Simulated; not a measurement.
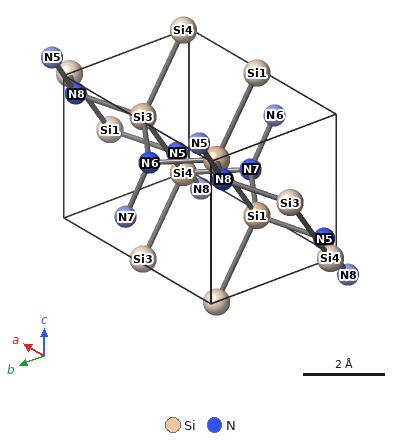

**Figure 1.** The starting structure (ball-and-stick view of the cell of the calculation, seen at an oblique angle; neighbours outside the cell are drawn fainter; atoms are numbered from 1 in the order of the input).

## SiN: geometry relaxation

- system: SiN (Pmna, 8 atoms in the cell)
- method: DFT PBE, scalar-relativistic, plane waves, PAW, no spin polarisation

The structure was made by a generator, so it may or may not be a known phase. Figures and captions count atoms from 1; the log counts them from 0 in places.

**Input**
```yaml
crystal:
  lattice:
    - [5.8201891513, 0.0, 0.0]
    - [0.0, 3.9823920572, 0.0]
    - [0.0, 0.0, 4.0042330597]
  atoms:
    - { symbol: Si, position: [0.25, 0.3386426329, 0.25] }
    - { symbol: Si, position: [0.25, 0.6613573671, 0.75] }
    - { symbol: Si, position: [0.75, 0.6613573671, 0.75] }
    - { symbol: Si, position: [0.75, 0.3386426329, 0.25] }
    - { symbol: "N", position: [0.0, 0.0953430981, 0.1581512761] }
    - { symbol: "N", position: [0.5, 0.9046569019, 0.6581512761] }
    - { symbol: "N", position: [0.5, 0.0953430981, 0.3418487239] }
    - { symbol: "N", position: [0.0, 0.9046569019, 0.8418487239] }
basis:
  ecutwfc: 420
kpoints:
  mp_grid: { grid: [6, 8, 8] }
hamiltonian:
  xc: pbe
scf:
  occupations: { method: gaussian, width: 0.02 }
output:
  forces: true
  stress: true
  eigenvalues: true
  write_density: true
  write_potential: true
  elf: true
  volumetric_format: npy
relax:
  adjacent_minimum: "off"
  f_tol: 0.01
  max_steps: 80
  cell: { stress_tol: 0.05 }
```

Run on 1 thread of AMD EPYC (Zen 4), 16 GiB of memory available, shared host.

Run as:
```bash
dft run input.yaml --threads 1 --pin off --max-ram 2560MiB --backend cpu --events-out ev --progress --plain --runs-dir out
```

**The program's output**
```
Engine: dft, x86_64-unknown-linux-gnu
Pseudopotentials: kind: paw
Pseudopotential: Si, paw, valence charge 4, recommended cutoff 420 eV (normal), Si.paw
Pseudopotential: N, paw, valence charge 5, recommended cutoff 420 eV (normal), N.paw
Functional definition: PBE
  parameter kappa = 0.804
  parameter beta = 0.06672455060314922
  exchange = pbe_x(kappa = kappa, mu = beta*pi^2/3)
  correlation = pbe_c(beta = beta)
Crystal: 8 atoms, lattice volume = 92.811 Å³
Basis set: ecut = 420 eV, 1827 PW (Γ), exchange–correlation on 80×54×54 points (8 copies of the dense FFT grid, shifted against one another)
Bands: 26, of which v1, the nominal top of the filled ones, is band 18 counted from 1 (17 counted from 0)
Symmetry: 8 space group operations
Space group: Pmna (ITA 53), of the structure as read, at distance tolerance 4.5e-5 Å
k-points: 100 of 384
Non-local potential: Si, projectors of the file, l = 0: 2, l = 1: 2, l = 2: 2
Non-local potential: N, projectors of the file, l = 0: 2, l = 1: 2, l = 2: 1
PAW form: soft (Blöchl's): semilocal exchange-correlation on the pseudo side does not see the compensation charge
PAW one-centre angular grid: Si, 110 points (default); XC on 64 Gauss nodes
PAW one-centre angular grid: N, 110 points (default); XC on 64 Gauss nodes
Initial density: superposition of atomic densities (neutral atoms: chi_scale 0, normalization atom), corrected by the library's trained network
Initial wavefunctions: pseudopotential atomic-orbital guess
Functional: x = pbe(κ = 0.804, μ = 0.2195149727645171), c = pbe(β = 0.06672455060314922)
SCF iter   1: F=—  HF=-4078.322976 eV  |F-HF|=—  |Δ(HF+E_count)|=         —  Δρ=5.64e-3  dr2=2.24e-2  ethr=1.77e-3  ⟨swp⟩=6.3  Hψ=14193  notcnv=0
preconditioner: auto → Resta (q_TF=auto, 2.330 Å⁻¹)  ε∞=4.8  [insulator: Δε(μ)=0.840 eV  Ē_g=11.906 eV  σ=0.020 eV  W_gap=1.00  n_scr=20 (ndim 8)  ℏωp=23.1 eV  f_vac=0.000  D(μ)=0.00/eV (n_scr^D=0)  ε∞_Penn≈4.8]
SCF iter   2: F=—  HF=-4078.320712 eV  |F-HF|=—  |Δ(HF+E_count)|=   2.26e-3  Δρ=2.97e-3  dr2=7.01e-3  ethr=6.23e-5  ⟨swp⟩=2.8  Hψ=5039  notcnv=0  defer=227
SCF iter   3: F=—  HF=-4078.320139 eV  |F-HF|=—  |Δ(HF+E_count)|=   5.74e-4  Δρ=8.91e-4  dr2=6.44e-4  ethr=1.95e-5  ⟨swp⟩=2.0  Hψ=4517  notcnv=0  defer=227
SCF iter   4: F=—  HF=-4078.320013 eV  |F-HF|=—  |Δ(HF+E_count)|=   1.25e-4  Δρ=2.42e-4  dr2=3.14e-5  ethr=1.79e-6  ⟨swp⟩=2.1  Hψ=3756  notcnv=0  defer=227
SCF iter   5: F=—  HF=-4078.320084 eV  |F-HF|=—  |Δ(HF+E_count)|=   7.03e-5  Δρ=6.75e-5  dr2=2.76e-6  ethr=8.72e-8  ⟨swp⟩=2.0  Hψ=4069  notcnv=0  defer=227
SCF iter   6: F=—  HF=-4078.320083 eV  |F-HF|=—  |Δ(HF+E_count)|=   4.20e-7  Δρ=2.44e-5  dr2=3.80e-7  ethr=7.66e-9  ⟨swp⟩=2.0  Hψ=4074  notcnv=0  defer=227
SCF iter   7: F=-4078.320083 eV  HF=-4078.320083 eV  |F-HF|=1.23e-9  |Δ(HF+E_count)|=   5.16e-8  Δρ=2.66e-6  dr2=3.77e-9  ethr=2.78e-10  ⟨swp⟩=12.8  Hψ=18158  notcnv=0
SCF 1 converged in 7 iterations: F = -4078.320083 eV  dr2 = 3.77e-9
  greatest PAW one-centre occupation: 0.788 electrons in one spin orbital (limit 2), on the N atom at site 7 (counted from 0), in its partial waves of l = 0
relax step   1: F+E_penalty+E_count = -4078.32008326 eV  Δ(F+E_penalty+E_count) = +0.000e0 eV  max|allowed force component| = 1.557e-2 eV/Å  Δτ_max = 0.0000 Å  P = +0.065 GPa  Ω = 92.811 Å³  (7 SCF iters, dr2 threshold 1.00e-7 eV, accepted)
Crystal: 8 atoms, lattice volume = 92.834 Å³
Initial density: handed on by an earlier stage of this run
Initial wavefunctions: those handed on with the density
iter 1 solved again at ethr=5.22e-8 eV; its pass at ethr=3.10e-3 eV (dr2=1.88e-5 eV) is discarded
SCF iter   1: F=—  HF=-4078.320000 eV  |F-HF|=—  |Δ(HF+E_count)|=         —  Δρ=2.32e-4  dr2=2.07e-5  ethr=5.22e-8  ⟨swp⟩=2.9  Hψ=14689  notcnv=0
preconditioner: auto → Resta (q_TF=auto, 2.330 Å⁻¹)  ε∞=4.8  [insulator: Δε(μ)=0.836 eV  Ē_g=11.900 eV  σ=0.020 eV  W_gap=1.00  n_scr=20 (ndim 8)  ℏωp=23.1 eV  f_vac=0.000  D(μ)=0.00/eV (n_scr^D=0)  ε∞_Penn≈4.8]
SCF iter   2: F=—  HF=-4078.320057 eV  |F-HF|=—  |Δ(HF+E_count)|=   5.75e-5  Δρ=1.27e-4  dr2=6.56e-6  ethr=5.22e-8  ⟨swp⟩=1.0  Hψ=2600  notcnv=0
SCF iter   3: F=—  HF=-4078.320057 eV  |F-HF|=—  |Δ(HF+E_count)|=   2.50e-7  Δρ=1.90e-5  dr2=3.25e-7  ethr=1.82e-8  ⟨swp⟩=2.0  Hψ=4205  notcnv=0
SCF iter   4: F=-4078.320057 eV  HF=-4078.320057 eV  |F-HF|=9.08e-9  |Δ(HF+E_count)|=   4.08e-8  Δρ=5.63e-6  dr2=1.58e-8  ethr=1.25e-10  ⟨swp⟩=8.4  Hψ=15234  notcnv=0
SCF 2 converged in 4 iterations: F = -4078.320057 eV  dr2 = 1.58e-8
relax step   2: F+E_penalty+E_count = -4078.32005727 eV  Δ(F+E_penalty+E_count) = +2.599e-5 eV  max|allowed force component| = 6.457e-3 eV/Å  Δτ_max = 0.0011 Å  P = +0.016 GPa  Ω = 92.834 Å³  energy of the carried Pulay correction = -5.794e-5 eV  (4 SCF iters, dr2 threshold 4.50e-8 eV, accepted)
Crystal: 8 atoms, lattice volume = 92.833 Å³
iter 1 solved again at ethr=1.12e-8 eV; its pass at ethr=3.10e-3 eV (dr2=4.04e-6 eV) is discarded
SCF iter   1: F=—  HF=-4078.320025 eV  |F-HF|=—  |Δ(HF+E_count)|=         —  Δρ=9.02e-5  dr2=4.39e-6  ethr=1.12e-8  ⟨swp⟩=2.0  Hψ=13631  notcnv=0
preconditioner: auto → Resta (q_TF=auto, 2.330 Å⁻¹)  ε∞=4.8  [insulator: Δε(μ)=0.839 eV  Ē_g=11.899 eV  σ=0.020 eV  W_gap=1.00  n_scr=20 (ndim 8)  ℏωp=23.1 eV  f_vac=0.000  D(μ)=0.00/eV (n_scr^D=0)  ε∞_Penn≈4.8]
SCF iter   2: F=—  HF=-4078.320084 eV  |F-HF|=—  |Δ(HF+E_count)|=   5.87e-5  Δρ=4.35e-5  dr2=8.50e-7  ethr=1.12e-8  ⟨swp⟩=2.8  Hψ=4118  notcnv=0
SCF iter   3: F=—  HF=-4078.320084 eV  |F-HF|=—  |Δ(HF+E_count)|=   5.53e-8  Δρ=1.31e-5  dr2=1.12e-7  ethr=2.36e-9  ⟨swp⟩=2.0  Hψ=4321  notcnv=0
SCF iter   4: F=-4078.320084 eV  HF=-4078.320084 eV  |F-HF|=1.36e-9  |Δ(HF+E_count)|=   4.46e-9  Δρ=2.27e-6  dr2=2.21e-9  ethr=1.03e-10  ⟨swp⟩=8.0  Hψ=14166  notcnv=0
SCF 3 converged in 4 iterations: F = -4078.320084 eV  dr2 = 2.21e-9
relax step   3: F+E_penalty+E_count = -4078.32008354 eV  Δ(F+E_penalty+E_count) = -2.626e-5 eV  max|allowed force component| = 3.487e-3 eV/Å  Δτ_max = 0.0003 Å  P = +0.012 GPa  Ω = 92.833 Å³  energy of the carried Pulay correction = -5.408e-5 eV  (4 SCF iters, dr2 threshold 3.71e-8 eV, accepted)
Initial wavefunctions: pseudopotential atomic-orbital guess (no wavefunctions were taken with the density)
iter 1 solved again at ethr=2.73e-7 eV; its pass at ethr=3.10e-3 eV (dr2=9.82e-5 eV) is discarded
SCF iter   1: F=—  HF=-4078.320109 eV  |F-HF|=—  |Δ(HF+E_count)|=         —  Δρ=4.90e-6  dr2=4.77e-9  ethr=2.73e-7  ⟨swp⟩=3.0  Hψ=21621  notcnv=0
eigensolver tolerance schedule: the retry pair's looser diagonalisation over-reported the residual by 20585.13 of it (diagonalisation noise at an unbounded share of the residual, at the tolerance the schedule requests for it); recorded, not acted on — ethr = c·dr2/N_el stays at c = 1.0e-1
preconditioner: auto → Resta (q_TF=auto, 2.330 Å⁻¹)  ε∞=4.8  [insulator: Δε(μ)=0.840 eV  Ē_g=11.900 eV  σ=0.020 eV  W_gap=1.00  n_scr=20 (ndim 8)  ℏωp=23.1 eV  f_vac=0.000  D(μ)=0.00/eV (n_scr^D=0)  ε∞_Penn≈4.8]
SCF iter   2: F=—  HF=-4078.320167 eV  |F-HF|=—  |Δ(HF+E_count)|=   5.82e-5  Δρ=2.47e-6  dr2=1.48e-9  ethr=1.32e-11  ⟨swp⟩=3.3  Hψ=5948  notcnv=0
SCF iter   3: F=—  HF=-4078.320167 eV  |F-HF|=—  |Δ(HF+E_count)|=   2.45e-9  Δρ=9.42e-7  dr2=2.88e-10  ethr=4.12e-12  ⟨swp⟩=2.0  Hψ=4251  notcnv=0
SCF iter   4: F=-4078.320167 eV  HF=-4078.320167 eV  |F-HF|=9.09e-12  |Δ(HF+E_count)|=  4.70e-10  Δρ=1.16e-7  dr2=6.24e-12  ethr=1.00e-12  ⟨swp⟩=6.2  Hψ=11687  notcnv=0
SCF 4 converged in 4 iterations: F = -4078.320167 eV  dr2 = 6.24e-12
  greatest PAW one-centre occupation: 0.788 electrons in one spin orbital (limit 2), on the N atom at site 6 (counted from 0), in its partial waves of l = 0
relax step   4: F+E_penalty+E_count = -4078.32016690 eV  Δ(F+E_penalty+E_count) = -8.337e-5 eV  max|allowed force component| = 3.452e-3 eV/Å  Δτ_max = 0.0000 Å  P = +0.013 GPa  Ω = 92.833 Å³  stress off target by 4.43e-2 GPa  SCF on the basis re-selected at this cell (its energy is not comparable with the rows above)  (4 SCF iters)
```

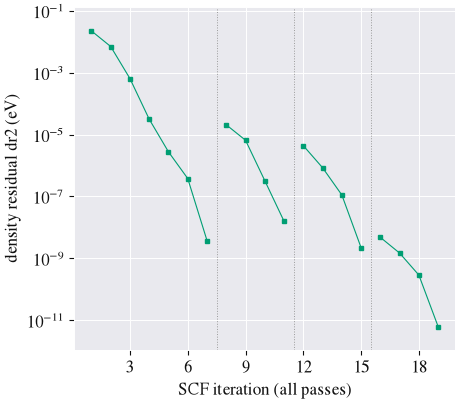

**Figure 2.** Convergence of the self-consistent field: density residual dr2 against the SCF iteration. The dotted lines part the SCF passes of the relaxation: geometry steps, rejected trials and re-solves on a re-selected basis. The passes take 7, 4, 4 and 4 iterations.

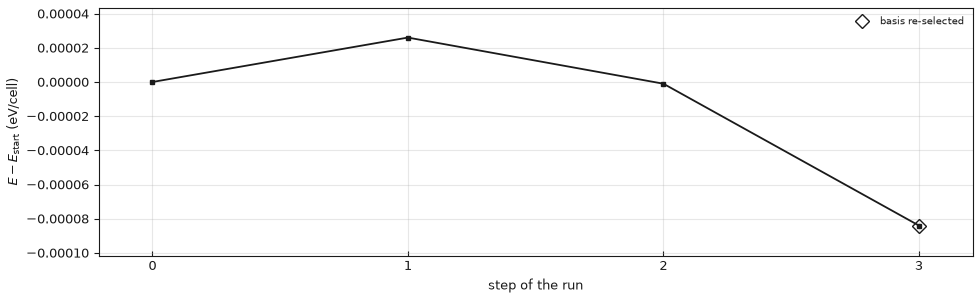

**Figure 3.** Progress of the relaxation, step by step (the first geometry is step 0 here and step 1 in the log). No atom moves by more than 0.005 Å relative to the cell. The space group stays Pmna (No. 53). The energy falls by next to nothing (0.0 meV per cell of the calculation) in 2 geometry steps. The largest force component goes from 0.016 to 0.0035 eV/Å. The pressure goes from 0.07 to 0.01 GPa. A last SCF at the same geometry on a re-selected plane-wave basis shifts the energy by −0.1 meV per cell of the calculation.

```
basis re-selected at this cell: Δ(F+E_penalty+E_count) = -8.337e-5 eV, ΔP = +0.001 GPa vs the last step (what re-selecting the basis moved, of the pressure what is left beyond the Pulay correction that the steps carried, after the strain that the cell walked since its last selection, with what the two solves' SCF thresholds leave and, on support functions, any second-order correction that the steps lacked; it is no measure of the basis error at this ecutwfc). This SCF's stress stands 4.43e-2 GPa from its target on what of the cell is left free (relax.cell.stress_tol is 5.00e-2 GPa) and its largest allowed force component is 3.45e-3 eV/Å (relax.f_tol is 1.00e-2 eV/Å): within both
SCF converged after 4 iterations
Free energy (F): -4078.320167 eV
Harris-Foulkes:  -4078.320167 eV  (|F-HF|=9.09e-12)
Internal energy: -4078.320167 eV  (E = F + TS)
E sigma→0 (E₀):  -4078.320167 eV
Fermi energy:    9.449677 eV
--- Per-component energies (eV) ---
  E_band       = 38.817000
  E_kinetic    = 697.001226
  E_local      = -1100.537864  (includes V_loc(G=0)·N_el)
  E_nonlocal   = 282.831354
  E_hartree    = 370.571866
  E_xc         = -463.089840
  E_vxc        = -495.432072  (∫ρ·V_xc dr)
  E_paw        = -2560.060943  (= ΣΔE_a)
  E_vpaw       = -86.189809  (= ΣTr[D̂ρ^β])
  E_aug_tail   = 0.000411  (compensation charges beyond the density's cutoff)
  E_ewald      = -1305.036378
  E_smearing   = -0.000000  (= −TS)
  E_closure    = -0.000000  (closes the sum)
  Σ components = -4078.320167   (vs F -4078.320167, Δ=0.00e0)
--- Forces (eV/Å), atoms counted from 1 ---
  atom   1  Si     0.00000000     0.00061005    -0.00000000
  atom   2  Si    -0.00000000    -0.00061005     0.00000000
  atom   3  Si    -0.00000000    -0.00061005     0.00000000
  atom   4  Si     0.00000000     0.00061005    -0.00000000
  atom   5  N      0.00000000    -0.00261990    -0.00345215
  atom   6  N     -0.00000000     0.00261990    -0.00345215
  atom   7  N      0.00000000    -0.00261990     0.00345215
  atom   8  N     -0.00000000     0.00261990     0.00345215
  max |Σ_I F_I| component: 1.02e-17 eV/Å
--- Stress (GPa, compression-positive) ---
        0.044271       0.000000      -0.000000
        0.000000       0.015802      -0.000000
       -0.000000      -0.000000      -0.021215
  P = ⅓ Tr σ = 0.0130 GPa (0.130 kbar)
--- Band table (eV; the first three rows and the last of 100) ---
  k-point 0: bands = ["-10.9865", "-10.0849", "-5.3654", "-4.2169", "-2.5194", "-1.5600", "0.4069", "2.3233", "2.5268", "3.6052", "4.0202", "4.7050", "4.7115", "4.7130", "6.2691", "6.7887", "7.9741", "8.4397", "9.8695", "11.7166", "11.7942", "11.8142", "12.3675", "12.6005", "15.0499", "15.1004"]
  k-point 1: bands = ["-10.9333", "-10.0886", "-5.4252", "-4.3946", "-2.4089", "-1.3422", "0.4858", "1.6751", "3.0711", "3.6035", "3.7454", "4.4892", "4.7724", "4.8230", "6.1740", "6.9824", "7.6652", "7.9371", "10.4199", "11.7565", "11.8677", "12.4597", "12.8040", "12.8942", "14.2756", "14.6170"]
  k-point 2: bands = ["-10.7855", "-10.1153", "-5.5469", "-4.7907", "-2.0822", "-0.8064", "0.6872", "0.8389", "3.2151", "3.6022", "3.6386", "3.9777", "4.7258", "4.9405", "5.9381", "7.0933", "7.4246", "7.6915", "10.5785", "11.7661", "12.9594", "13.2811", "13.3425", "13.7046", "13.7290", "14.2511"]
  k-point 99: bands = ["-10.1527", "-10.1527", "-5.7689", "-5.7689", "-0.5352", "-0.5352", "0.6814", "0.6814", "1.3475", "1.3475", "3.3099", "3.3099", "5.0326", "5.0326", "6.4271", "6.4271", "8.8425", "8.8425", "11.9582", "11.9582", "12.7427", "12.7427", "13.5431", "13.5431", "14.1951", "14.1951"]
--- Relaxed structure (3 steps of the walk, 3 accepted, 1 SCFs on fresh bases) ---
  F+E_penalty+E_count = -4078.32016690 eV   max|allowed force component| = 3.452e-3 eV/Å   (the final SCF, on the basis selected at the relaxed cell)
  cell:  # Å, volume = 92.8329 Å³
    - [5.821649429077069, 1.2378863366100168e-33, -7.4273180196601005e-34]
    - [8.470083336606037e-34, 3.9804287280077375, -3.668183789830979e-21]
    - [-5.10992196062659e-34, -3.688301550757844e-21, 4.006140714026876]
  atoms:
    - { symbol: Si, position: [0.25, 0.33883528417587594, 0.25] }
    - { symbol: Si, position: [0.25, 0.6611647158241238, 0.75] }
    - { symbol: Si, position: [0.7499999999999999, 0.6611647158241238, 0.75] }
    - { symbol: Si, position: [0.7499999999999999, 0.33883528417587594, 0.25] }
    - { symbol: N, position: [0.0, 0.09550086404803397, 0.1580081143199788] }
    - { symbol: N, position: [0.5, 0.904499135951966, 0.6580081143199789] }
    - { symbol: N, position: [0.5, 0.09550086404803397, 0.34199188568002115] }
    - { symbol: N, position: [0.0, 0.904499135951966, 0.841991885680021] }
```

**Trajectory as extended XYZ (Å, eV, eV/Å), 4 frames, from step=1 to step=4**
```
8
Lattice="5.8202 0.0000 0.0000 0.0000 3.9824 0.0000 0.0000 0.0000 4.0042" Properties=species:S:1:pos:R:3:forces:R:3 step=1 energy=-4078.32008 pressure_GPa=0.07
Si    1.4550    1.3486    1.0011    0.0000   0.0156   0.0000
Si    1.4550    2.6338    3.0032    0.0000  -0.0156   0.0000
Si    4.3651    2.6338    3.0032    0.0000  -0.0156   0.0000
Si    4.3651    1.3486    1.0011    0.0000   0.0156   0.0000
N     0.0000    0.3797    0.6333    0.0000  -0.0005  -0.0090
N     2.9101    3.6027    2.6354    0.0000   0.0005  -0.0090
N     2.9101    0.3797    1.3688    0.0000  -0.0005   0.0090
N     0.0000    3.6027    3.3710    0.0000   0.0005   0.0090
8
Lattice="5.8207 0.0000 0.0000 0.0000 3.9795 0.0000 0.0000 0.0000 4.0078" Properties=species:S:1:pos:R:3:forces:R:3 step=2 energy=-4078.32006 pressure_GPa=0.02
Si    1.4552    1.3487    1.0020    0.0000  -0.0020   0.0000
Si    1.4552    2.6307    3.0059    0.0000   0.0020   0.0000
Si    4.3655    2.6307    3.0059    0.0000   0.0020   0.0000
Si    4.3655    1.3487    1.0020    0.0000  -0.0020   0.0000
N     0.0000    0.3801    0.6330    0.0000  -0.0065  -0.0020
N     2.9104    3.5993    2.6370    0.0000   0.0065  -0.0020
N     2.9104    0.3801    1.3709    0.0000  -0.0065   0.0020
N     0.0000    3.5993    3.3748    0.0000   0.0065   0.0020
8
Lattice="5.8216 0.0000 0.0000 0.0000 3.9804 0.0000 0.0000 0.0000 4.0061" Properties=species:S:1:pos:R:3:forces:R:3 step=3 energy=-4078.32008 pressure_GPa=0.01
Si    1.4554    1.3487    1.0015    0.0000   0.0006   0.0000
Si    1.4554    2.6317    3.0046    0.0000  -0.0006   0.0000
Si    4.3662    2.6317    3.0046    0.0000  -0.0006   0.0000
Si    4.3662    1.3487    1.0015    0.0000   0.0006   0.0000
N     0.0000    0.3801    0.6330    0.0000  -0.0026  -0.0035
N     2.9108    3.6003    2.6361    0.0000   0.0026  -0.0035
N     2.9108    0.3801    1.3701    0.0000  -0.0026   0.0035
N     0.0000    3.6003    3.3731    0.0000   0.0026   0.0035
8
Lattice="5.8216 0.0000 0.0000 0.0000 3.9804 0.0000 0.0000 0.0000 4.0061" Properties=species:S:1:pos:R:3:forces:R:3 step=4 energy=-4078.32017 pressure_GPa=0.01
Si    1.4554    1.3487    1.0015    0.0000   0.0006   0.0000
Si    1.4554    2.6317    3.0046    0.0000  -0.0006   0.0000
Si    4.3662    2.6317    3.0046    0.0000  -0.0006   0.0000
Si    4.3662    1.3487    1.0015    0.0000   0.0006   0.0000
N     0.0000    0.3801    0.6330    0.0000  -0.0026  -0.0035
N     2.9108    3.6003    2.6361    0.0000   0.0026  -0.0035
N     2.9108    0.3801    1.3701    0.0000  -0.0026   0.0035
N     0.0000    3.6003    3.3731    0.0000   0.0026   0.0035
```

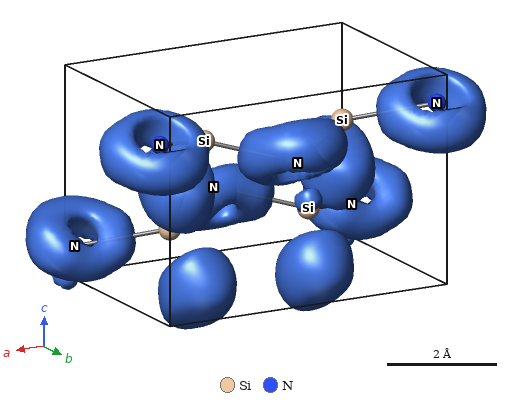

**Figure 4.** Isosurface of the ELF at 0.75 (blue), seen at an oblique angle. Core shells and regions of very low density are left out. Sticks mark near contacts. The outline is the cell set on symmetry axes. Along the contacts the grid gives the following. Si–N (1.79 Å): the ELF peaks at about 0.90 between the atoms, which marks a shared but strongly polarised pair. The plotted fields are those of the smooth pseudo-waves, so they aren't physical inside the PAW spheres.

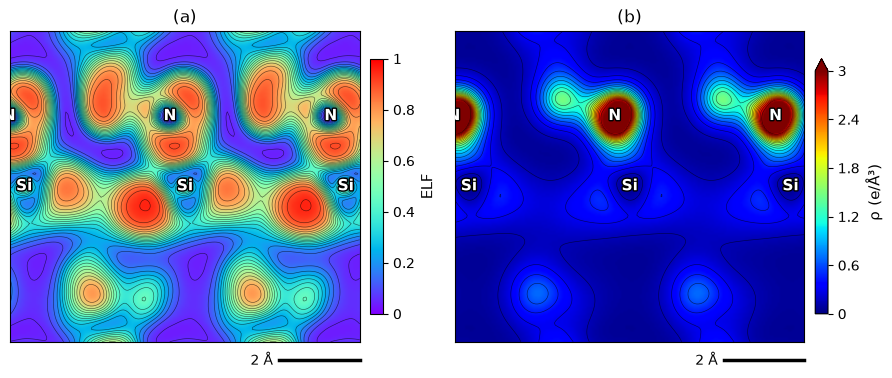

**Figure 5.** (a) electron localisation function; (b) valence electron density on the (11̄0) plane of the conventional cell. Atoms in the plane: Si and N. Si–N (1.79 Å): ρ at the midpoint is about 1 e/Å³; the ELF peaks at about 0.90 between the atoms, which marks a polar covalent bond. Away from the nuclei the density in this plane falls to 0.06 e/Å³ at its lowest.

**Summary**

| quantity | value |
| --- | --- |
| outcome | converged |
| space group (tolerance 0.01 Å) | Pmna (53) |
| electrons treated | 36 |
| free energy | −4078.3202 eV |
| Fermi energy | 9.450 eV |
| gap on the k-point mesh | 0.84 eV |
| pressure | 0.01 GPa |
| final volume | 92.83 Å³ |
| largest force (length of the vector) at the end | 0.004 eV/Å |
| final cell | a = 5.822 Å, b = 3.980 Å, c = 4.006 Å, α = 90.00°, β = 90.00°, γ = 90.00° |
| wall time | 28 s |
| peak memory | 0.55 GiB |
